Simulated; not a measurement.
**linear Pb chain: how converged is the conductance?**

How cheap may the settings be?

Method: DFT PBE, plane waves, PAW; relaxation of a chain's period, in the first sound run; inputs show where later runs differ.

### 1. Starting point

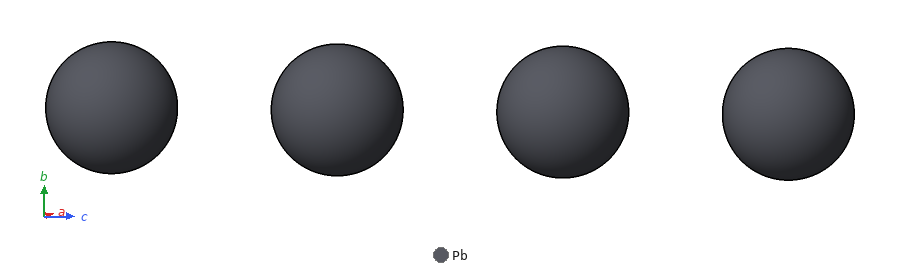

The cell as given, from the side, with the c axis across the page (lead dark grey). 1×1×3 cells are drawn. Some periodic images of atoms are drawn too.

The cell holds 1 atom: 1 Pb. Its edges and angles: a = 7.500 Å, b = 7.500 Å, c = 2.716 Å, α = 90.0°, β = 90.0°, γ = 90.0°. Vacuum lies along a and b. The structure's axis is c.

Coordinates:

```cif
data_structure
_symmetry_space_group_name_H-M 'P 1'
_symmetry_Int_Tables_number 1
_cell_length_a 7.5000
_cell_length_b 7.5000
_cell_length_c 2.7156
_cell_angle_alpha 90.000
_cell_angle_beta 90.000
_cell_angle_gamma 90.000
_cell_volume 152.75
loop_
_atom_site_label
_atom_site_type_symbol
_atom_site_fract_x
_atom_site_fract_y
_atom_site_fract_z
_atom_site_occupancy
Pb1 Pb 0.50000 0.50000 0.00000 1
```

### 2. Relaxation of atoms and period

Band widths follow the bond lengths, so the chain is relaxed first. The atoms and the third cell vector are free; the box across stays fixed as vacuum. Moments are seeded so that a magnetic state can form if it lies lower. A Fermi-Dirac smearing is set since the result may be a metal. The pressure printed is a third of the stress's trace over the whole box, vacuum included; only the stress along the axis is relaxed.

Input file input.yaml:

```yaml
crystal:
  lattice:
    - [7.5, 0.0, 0.0]
    - [0.0, 7.5, 0.0]
    - [0.0, 0.0, 2.7156]
  atoms:
    - { symbol: Pb, position: [0.5, 0.5, 0.0], spin: 0.5 }
magnetization:
  spin_polarized: true
kpoints:
  mp_grid: { grid: [1, 1, 30] }
scf:
  occupations: { method: fermi_dirac, width: 0.05 }
hamiltonian:
  xc: pbe
relax:
  cell: { fix: [a, b, alpha, beta, gamma] }
  max_steps: 60
```

Command:

```bash
$ dft run input.yaml --threads 4 --pin off --max-ram 8192MiB --backend cpu --events-out ev --progress --plain --runs-dir out
```

Numbers of over 12 decimals in the logs are rounded to 6 here.

Output:

```text
Engine: dft, aarch64-unknown-linux-gnu
Pseudopotentials: kind: paw
Pseudopotential: Pb, paw, valence charge 14, recommended cutoff 420 eV (normal), Pb.paw
Functional definition: PBE
  parameter kappa = 0.804
  parameter beta = 0.066725
  exchange = pbe_x(kappa = kappa, mu = beta*pi^2/3)
  correlation = pbe_c(beta = beta)
Crystal: 1 atoms, lattice volume = 152.752 Å³
Basis set: ecut = 420 eV, 3033 PW (Γ), exchange–correlation on 108×108×40 points (8 copies of the dense FFT grid, shifted against one another)
Bands: 12, of which v1, the nominal top of the filled ones, is band 7 counted from 1 (6 counted from 0)
Symmetry: 16 space group operations
Space group: P4/mmm (ITA 123), of the structure as read, at distance tolerance 5.3e-5 Å
Magnetic group: BNS 123.339 (UNI 999), of the structure as read, at distance tolerance 5.3e-5 Å
k-points: 16 of 30
Non-local potential: Pb, projectors of the file, l = 0: 2, l = 1: 2, l = 2: 2, l = 3: 2
PAW form: soft (Blöchl's): semilocal exchange-correlation on the pseudo side does not see the compensation charge
PAW one-centre angular grid: Pb, 590 points (default); XC on 64 Gauss nodes
Initial density: superposition of atomic densities (neutral atoms: chi_scale 0, normalization atom)
Starting moments: Σ|m| = 0.5 μB on 1 of 1 site
Initial wavefunctions: pseudopotential atomic-orbital guess
Functional: x = pbe(κ = 0.804, μ = 0.219515), c = pbe(β = 0.066725)
iter 1 solved again at ethr=9.64e-4 eV; its pass at ethr=3.10e-3 eV (dr2=1.35e-1 eV) is discarded
SCF iter   1: F=—  HF=-11905.022314 eV  |F-HF|=—  |Δ(HF+E_count)|=         —  Δρ=9.67e-3 (↑9.67e-3 ↓8.80e-3)  dr2=1.36e-1  dr2_m=1.03e-1  M=0.059 μB ∫|m|=0.059 μB  β_m=0.30  ethr=9.64e-4  ⟨swp⟩=1.2  Hψ=3400  notcnv=0
preconditioner: auto → none  [insulator: Δε(μ)=0.178 eV  Ē_g=7.135 eV  σ=0.050 eV  W_gap=0.51  n_scr=12 (ndim 8)  ℏωp=5.0 eV  f_vac=0.596  D(μ)=0.93/eV (n_scr^D=4)  ε∞_Penn≈1.5]
SCF iter   2: F=—  HF=-11905.000939 eV  |F-HF|=—  |Δ(HF+E_count)|=   2.14e-2  Δρ=6.67e-3 (↑6.67e-3 ↓6.22e-3)  dr2=4.97e-2  dr2_m=5.17e-2  M=0.048 μB ∫|m|=0.048 μB  β_m=0.30  ethr=9.64e-4  ⟨swp⟩=2.2  Hψ=472  notcnv=0
SCF iter   3: F=—  HF=-11904.990061 eV  |F-HF|=—  |Δ(HF+E_count)|=   1.09e-2  Δρ=4.46e-3 (↑4.20e-3 ↓4.46e-3)  dr2=8.03e-4  dr2_m=2.60e-2  M=0.040 μB ∫|m|=0.040 μB  β_m=0.30  ethr=3.55e-4  ⟨swp⟩=3.2  Hψ=786  notcnv=0
SCF iter   4: F=—  HF=-11904.993681 eV  |F-HF|=—  |Δ(HF+E_count)|=   3.62e-3  Δρ=3.12e-3 (↑3.00e-3 ↓3.12e-3)  dr2=1.67e-4  dr2_m=1.30e-2  M=0.033 μB ∫|m|=0.033 μB  β_m=0.30  ethr=5.73e-6  ⟨swp⟩=1.6  Hψ=449  notcnv=0
SCF iter   5: F=—  HF=-11904.995570 eV  |F-HF|=—  |Δ(HF+E_count)|=   1.89e-3  Δρ=2.18e-3 (↑2.15e-3 ↓2.18e-3)  dr2=1.59e-6  dr2_m=6.56e-3  M=0.027 μB ∫|m|=0.027 μB  β_m=0.30  ethr=1.20e-6  ⟨swp⟩=2.3  Hψ=564  notcnv=0
SCF iter   6: F=—  HF=-11904.996504 eV  |F-HF|=—  |Δ(HF+E_count)|=   9.34e-4  Δρ=1.54e-3 (↑1.54e-3 ↓1.54e-3)  dr2=5.78e-8  dr2_m=3.31e-3  M=0.022 μB ∫|m|=0.023 μB  β_m=0.30  ethr=1.13e-8  ⟨swp⟩=2.6  Hψ=653  notcnv=0
SCF iter   7: F=—  HF=-11904.996996 eV  |F-HF|=—  |Δ(HF+E_count)|=   4.92e-4  Δρ=1.09e-3 (↑1.09e-3 ↓1.09e-3)  dr2=2.23e-8  dr2_m=1.67e-3  M=0.019 μB ∫|m|=0.019 μB  β_m=0.30  ethr=4.13e-10  ⟨swp⟩=3.7  Hψ=826  notcnv=0
Mixer restart at iter 7: flushing history
spin-set hold released at iteration 7 (site moments contracting): the magnetisation degrees of freedom join the quasi-Newton model from the next iteration; the mixer history was flushed
SCF iter   8: F=—  HF=-11904.997259 eV  |F-HF|=—  |Δ(HF+E_count)|=   2.63e-4  Δρ=7.78e-4 (↑7.78e-4 ↓7.78e-4)  dr2=1.18e-8  dr2_m=8.47e-4  M=0.015 μB ∫|m|=0.015 μB  β_m=0.65  ethr=1.59e-10  ⟨swp⟩=3.2  Hψ=736  notcnv=0
SCF iter   9: F=—  HF=-11904.997586 eV  |F-HF|=—  |Δ(HF+E_count)|=   3.27e-4  Δρ=4.04e-5 (↑4.04e-5 ↓4.04e-5)  dr2=2.10e-10  dr2_m=2.28e-6  M=0.005 μB ∫|m|=0.005 μB  β_m=0.82  ethr=8.46e-11  ⟨swp⟩=3.9  Hψ=920  notcnv=0
SCF iter  10: F=—  HF=-11904.997594 eV  |F-HF|=—  |Δ(HF+E_count)|=   7.80e-6  Δρ=2.15e-5 (↑2.15e-5 ↓2.15e-5)  dr2=5.56e-11  dr2_m=6.46e-7  M=0.003 μB ∫|m|=0.003 μB  β_m=0.91  ethr=1.50e-12  ⟨swp⟩=5.3  Hψ=1270  notcnv=0
SCF iter  11: F=—  HF=-11904.997598 eV  |F-HF|=—  |Δ(HF+E_count)|=   4.35e-6  Δρ=7.83e-7 (↑7.83e-7 ↓6.08e-7)  dr2=5.19e-10  dr2_m=5.77e-10  M=0.000 μB ∫|m|=0.000 μB  β_m=0.96  ethr=1.00e-12  ⟨swp⟩=5.3  Hψ=1286  notcnv=0
SCF iter  12: F=-11904.997598 eV  HF=-11904.997598 eV  |F-HF|=5.37e-10  |Δ(HF+E_count)|=   2.53e-9  Δρ=3.37e-7 (↑2.84e-7 ↓3.37e-7)  dr2=6.11e-10  dr2_m=1.11e-11  M=0.000 μB ∫|m|=0.000 μB  ethr=1.00e-12  ⟨swp⟩=3.4  Hψ=980  notcnv=0
WARN: the starting moments were not kept: the SCF closed with an absolute magnetisation of 8.0e-6 μB, where they sum to 0.5 μB in size (1 site). That is at most 0.1 of that sum. Measured as dr2_m measures the in/out step, that magnetisation stands 3.7e-12 eV from none, at or under the dr2_threshold of 1.0e-7 eV: it is no larger than a step whose dr2_m would equal this threshold. The system may hold no moment; this SC [...]
SCF 1 converged in 12 iterations: F = -11904.997598 eV  dr2 = 6.11e-10
  greatest PAW one-centre occupation: 0.979 electrons in one spin orbital (limit 2), on the Pb atom at site 0 (counted from 0), in its partial waves of l = 2
relax step   1: F+E_penalty+E_count = -11904.99759809 eV  Δ(F+E_penalty+E_count) = +0.000e0 eV  max|allowed force component| = 0.000e0 eV/Å  Δτ_max = 0.0000 Å  P = +1.337 GPa  Ω = 152.752 Å³  fix = [a, b, alpha, beta, gamma]  reactions: a +0.290, b +0.290 GPa  (12 SCF iters, dr2 threshold 1.00e-7 eV, accepted)
Crystal: 1 atoms, lattice volume = 160.199 Å³
Basis set: ecut = 420 eV, 3145 PW (Γ), exchange–correlation on 108×108×40 points (8 copies of the dense FFT grid, shifted against one another)
Initial density: handed on by an earlier stage of this run
Starting moments: Σ|m| = 0.5 μB on 1 of 1 site; this step starts from the density that it was given
Initial wavefunctions: those handed on with the density
iter 1 solved again at ethr=1.75e-5 eV; its pass at ethr=3.10e-3 eV (dr2=2.45e-3 eV) is discarded
SCF iter   1: F=—  HF=-11905.079591 eV  |F-HF|=—  |Δ(HF+E_count)|=         —  Δρ=6.10e-4 (↑6.10e-4 ↓5.77e-4)  dr2=2.60e-3  dr2_m=1.39e-4  M=-0.008 μB ∫|m|=0.008 μB  β_m=0.30  ethr=1.75e-5  ⟨swp⟩=1.8  Hψ=3478  notcnv=0
preconditioner: auto → none  [insulator: Δε(μ)=0.215 eV  Ē_g=17.741 eV  σ=0.050 eV  W_gap=0.67  n_scr=12 (ndim 8)  ℏωp=11.0 eV  f_vac=0.623  D(μ)=1.34/eV (n_scr^D=8)  ε∞_Penn≈1.4]
[...]
iter 5 did not close the SCF: its close was put off for a magnetic moment that had not settled (scf_convergence_deferred on its scf_iter line)
SCF iter   5: F=-11905.084600 eV  HF=-11905.084600 eV  |F-HF|=4.19e-8  |Δ(HF+E_count)|=   1.02e-7  Δρ=4.45e-6 (↑3.75e-6 ↓4.45e-6)  dr2=9.95e-8  dr2_m=8.05e-9  M=-0.000 μB ∫|m|=0.000 μB  β_m=0.80  ethr=7.14e-10  ⟨swp⟩=4.7  Hψ=1230  notcnv=0
iter 6 did not close the SCF: its close was put off for a magnetic moment that had not settled (scf_convergence_deferred on its scf_iter line)
SCF iter   6: F=-11905.084600 eV  HF=-11905.084600 eV  |F-HF|=3.82e-9  |Δ(HF+E_count)|=   9.14e-9  Δρ=1.82e-6 (↑1.22e-6 ↓1.82e-6)  dr2=7.07e-9  dr2_m=2.71e-9  M=-0.000 μB ∫|m|=0.000 μB  β_m=0.90  ethr=7.10e-10  ⟨swp⟩=2.1  Hψ=1286  notcnv=0
iter 7 did not close the SCF: its close was put off for a magnetic moment that had not settled (scf_convergence_deferred on its scf_iter line)
SCF iter   7: F=-11905.084600 eV  HF=-11905.084600 eV  |F-HF|=8.22e-10  |Δ(HF+E_count)|=   1.16e-8  Δρ=5.73e-7 (↑5.47e-7 ↓5.73e-7)  dr2=2.48e-10  dr2_m=4.17e-10  M=-0.000 μB ∫|m|=0.000 μB  β_m=0.95  ethr=5.05e-11  ⟨swp⟩=1.8  Hψ=1144  notcnv=0
SCF iter   8: F=-11905.084600 eV  HF=-11905.084600 eV  |F-HF|=1.64e-11  |Δ(HF+E_count)|=   2.06e-9  Δρ=8.15e-8 (↑6.93e-8 ↓8.15e-8)  dr2=1.96e-12  dr2_m=8.08e-12  M=-0.000 μB ∫|m|=0.000 μB  ethr=1.77e-12  ⟨swp⟩=1.0  Hψ=1172  notcnv=0
the starting moments were not kept: the SCF closed with an absolute magnetisation of 1.0e-5 μB, where they sum to 0.5 μB in size (1 site). That is at most 0.1 of that sum. Measured as dr2_m measures the in/out step, that magnetisation stands 1.1e-11 eV from none, at or under the dr2_threshold of 1.0e-7 eV: it is no larger than a step whose dr2_m would equal this threshold.
SCF 3 converged in 8 iterations: F = -11905.084600 eV  dr2 = 1.96e-12
relax step   3: F+E_penalty+E_count = -11905.08460008 eV  Δ(F+E_penalty+E_count) = -5.375e-3 eV  max|allowed force component| = 0.000e0 eV/Å  Δτ_max = 0.0000 Å  P = +0.311 GPa  Ω = 161.922 Å³  energy of the carried Pulay correction = -2.682e-4 eV  fix = [a, b, alpha, beta, gamma]  reactions: a +0.283, b +0.283 GPa  (8 SCF iters, dr2 threshold 1.00e-7 eV, accepted)
[...]
relax step   4: F+E_penalty+E_count = -11905.08720929 eV  Δ(F+E_penalty+E_count) = -2.609e-3 eV  max|allowed force component| = 0.000e0 eV/Å  Δτ_max = 0.0000 Å  P = +0.186 GPa  Ω = 164.197 Å³  energy of the carried Pulay correction = -3.313e-4 eV  fix = [a, b, alpha, beta, gamma]  reactions: a +0.277, b +0.277 GPa  (8 SCF iters, dr2 threshold 1.00e-7 eV, accepted)
Initial wavefunctions: pseudopotential atomic-orbital guess (no wavefunctions were taken with the density)
iter 1 solved again at ethr=4.55e-7 eV; its pass at ethr=3.10e-3 eV (dr2=6.36e-5 eV) is discarded
SCF iter   1: F=—  HF=-11905.087481 eV  |F-HF|=—  |Δ(HF+E_count)|=         —  Δρ=2.06e-5 (↑2.06e-5 ↓2.06e-5)  dr2=5.03e-7  dr2_m=1.72e-12  M=-0.000 μB ∫|m|=0.000 μB  β_m=0.30  ethr=4.55e-7  ⟨swp⟩=3.1  Hψ=3816  notcnv=0
preconditioner: auto → none  [insulator: Δε(μ)=0.245 eV  Ē_g=17.510 eV  σ=0.050 eV  W_gap=0.78  n_scr=12 (ndim 8)  ℏωp=10.8 eV  f_vac=0.620  D(μ)=1.39/eV (n_scr^D=8)  ε∞_Penn≈1.4]
SCF iter   2: F=—  HF=-11905.087483 eV  |F-HF|=—  |Δ(HF+E_count)|=   1.65e-6  Δρ=1.38e-5 (↑1.38e-5 ↓1.38e-5)  dr2=1.95e-7  dr2_m=1.23e-12  M=-0.000 μB ∫|m|=0.000 μB  β_m=0.53  ethr=3.59e-9  ⟨swp⟩=2.6  Hψ=627  notcnv=0
SCF iter   3: F=—  HF=-11905.087487 eV  |F-HF|=—  |Δ(HF+E_count)|=   4.41e-6  Δρ=2.45e-6 (↑2.44e-6 ↓2.45e-6)  dr2=5.78e-9  dr2_m=3.11e-13  M=-0.000 μB ∫|m|=0.000 μB  β_m=0.56  ethr=1.40e-9  ⟨swp⟩=3.0  Hψ=622  notcnv=0
SCF iter   4: F=—  HF=-11905.087488 eV  |F-HF|=—  |Δ(HF+E_count)|=   8.82e-7  Δρ=2.99e-7 (↑2.94e-7 ↓2.99e-7)  dr2=1.70e-10  dr2_m=1.12e-13  M=-0.000 μB ∫|m|=0.000 μB  β_m=0.63  ethr=4.13e-11  ⟨swp⟩=3.0  Hψ=674  notcnv=0
SCF iter   5: F=—  HF=-11905.087495 eV  |F-HF|=—  |Δ(HF+E_count)|=   7.25e-6  Δρ=6.24e-8 (↑6.10e-8 ↓6.24e-8)  dr2=1.75e-11  dr2_m=4.25e-14  M=-0.000 μB ∫|m|=0.000 μB  β_m=0.66  ethr=1.21e-12  ⟨swp⟩=3.8  Hψ=733  notcnv=0
SCF iter   6: F=-11905.087495 eV  HF=-11905.087495 eV  |F-HF|=5.28e-11  |Δ(HF+E_count)|=  5.18e-10  Δρ=1.71e-8 (↑1.66e-8 ↓1.71e-8)  dr2=1.53e-12  dr2_m=1.76e-14  M=-0.000 μB ∫|m|=0.000 μB  ethr=1.00e-12  ⟨swp⟩=5.3  Hψ=1293  notcnv=0
the starting moments were not kept: the SCF closed with an absolute magnetisation of 5.5e-7 μB, where they sum to 0.5 μB in size (1 site). That is at most 0.1 of that sum. Measured as dr2_m measures the in/out step, that magnetisation stands 1.8e-14 eV from none, at or under the dr2_threshold of 1.0e-11 eV: it is no larger than a step whose dr2_m would equal this threshold.
SCF 5 converged in 6 iterations: F = -11905.087495 eV  dr2 = 1.53e-12
relax step   5: F+E_penalty+E_count = -11905.08749513 eV  Δ(F+E_penalty+E_count) = -2.858e-4 eV  max|allowed force component| = 0.000e0 eV/Å  Δτ_max = 0.0000 Å  P = +0.186 GPa  Ω = 164.197 Å³  fix = [a, b, alpha, beta, gamma]  reactions: a +0.277, b +0.277 GPa  stress off target by 2.91e-3 GPa on what of the cell is left free  SCF on the basis re-selected at this cell (its energy is not comparable with the rows above)  (6 SCF iters)
basis re-selected at this cell: Δ(F+E_penalty+E_count) = -2.858e-4 eV, ΔP = +0.000 GPa vs the last step (what re-selecting the basis moved, of the pressure what is left beyond the Pulay correction that the steps carried, after the strain that the cell walked since its last selection, with what the two solves' SCF thresholds leave and, on support functions, any second-order correction that the steps lacked; it is no measure of the basis error at this ecutwfc). This SCF's stress stands 2.91e-3 GPa from its target on what of the cell is left free (relax.cell.stress_tol is 5.00e-2 GPa) and its largest allowed force component is 0.00e0 eV/Å (relax.f_tol is 1.00e-2 eV/Å): [rest of the remark cut]
SCF converged after 6 iterations
Magnetization: -0.0000 μB (7.0000 up, 7.0000 down)
Absolute magnetization: 0.0000 μB (∫|ρ↑−ρ↓|, with the PAW one-centre terms)
Spin contamination: 0.0000 ħ² per cell (⟨S²⟩ above its minimum at these occupations)
Per-site moments (μB) at R_I (Å): [(-1.6327059016892974e-7, 1.204115)]
Free energy (F): -11905.087495 eV
Harris-Foulkes:  -11905.087495 eV  (|F-HF|=5.28e-11)
Internal energy: -11905.075672 eV  (E = F + TS)
E sigma→0 (E₀):  -11905.081584 eV
Entropy (-TS):   -0.011823 eV (-11.823 meV/atom)
Fermi energy:    -1.293028 eV
--- Per-component energies (eV) ---
  E_band       = -203.963844
  E_kinetic    = 288.437205
  E_local      = -2525.919939  (includes V_loc(G=0)·N_el)
  E_nonlocal   = 349.482322
  E_hartree    = 1074.962952
  E_xc         = -219.146754
  E_vxc        = -130.238161  (∫ρ·V_xc dr)
  E_paw        = -10406.067035  (= ΣΔE_a)
  E_vpaw       = -335.651219  (= ΣTr[D̂ρ^β])
  E_aug_tail   = 0.000048  (compensation charges beyond the density's cutoff)
  E_ewald      = -466.824473
  E_smearing   = -0.011823  (= −TS)
  E_closure    = 0.000000  (closes the sum)
  Σ components = -11905.087495   (vs F -11905.087495, Δ=0.00e0)
--- Forces (eV/Å), atoms counted from 1 ---
  atom   1  Pb     0.00000000     0.00000000     0.00000000
  max |Σ_I F_I| component: 1.26e-29 eV/Å
--- Stress (GPa, compression-positive) ---
        0.277297       0.000000       0.000000
        0.000000       0.277297       0.000000
        0.000000       0.000000       0.002906
  P = ⅓ Tr σ = 0.1858 GPa (1.858 kbar)
--- Relaxed structure (4 steps of the walk, 4 accepted, 1 SCFs on fresh bases) ---
  F+E_penalty+E_count = -11905.08749513 eV   max|allowed force component| = 0.000e0 eV/Å   (the final SCF, on the basis selected at the relaxed cell)
  cell:  # Å, volume = 164.1975 Å³
    - [7.5, 0, 0]
    - [0, 7.5, 0]
    - [0, 0, 2.919066]
  atoms:
    - { symbol: Pb, position: [0.5, 0.5, 0] }
```

It took 7.7 s on 4 threads of Arm Neoverse V1, shared host; peak memory 0.41 GiB.

Step by step:

```csv
step,energy less that of the first step (eV),largest force component (eV/Å),pressure (GPa),volume (Å³)
1,0.0000,0.0000,1.34,152.75
2,-0.0816,0.0000,0.41,160.20
3,-0.0870,0.0000,0.31,161.92
4,-0.0896,0.0000,0.19,164.20
5*,-0.0899,0.0000,0.19,164.20
```

Relaxation steps marked * repeat the geometry before them on a plane-wave basis chosen anew for their cell, so energy and pressure can jump there.

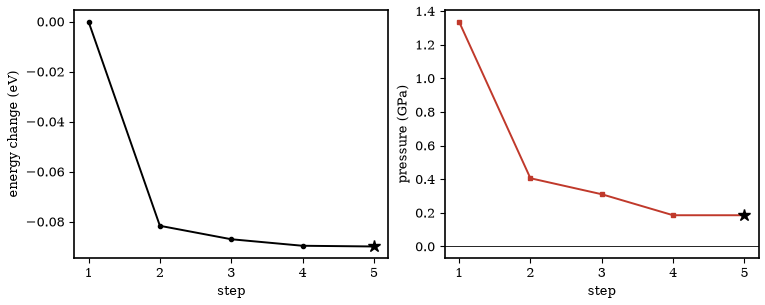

Energy and pressure along the relaxation. Stars mark steps on a basis chosen anew.

```csv
cell as run,before,after,change
c (Å),2.716,2.919,+7.5 %
```

Final coordinates:

```
Pb
1.0
     7.50000    0.00000    0.00000
     0.00000    7.50000    0.00000
     0.00000    0.00000    2.91907
Pb
1
Direct
  0.50000 0.50000 0.00000
```

Numbers from this step:

```yaml
energy_at_zero_smearing: -11905.0816 eV
cell_length_along_the_wire: 2.919 Å
```

The cell's length comes to 2.919 Å with no moment.

(Continued in part 2 of 5.)

[Logs are printed without paths, hosts, clocks, repeated set-up lines and the standing remarks that a program may print on its own settings, such as how far it seeks lower states.]

[Hosts, paths, dates, database ids (printed as entryN), source tags and the programs' standing remarks are cut or masked in the printed files.]
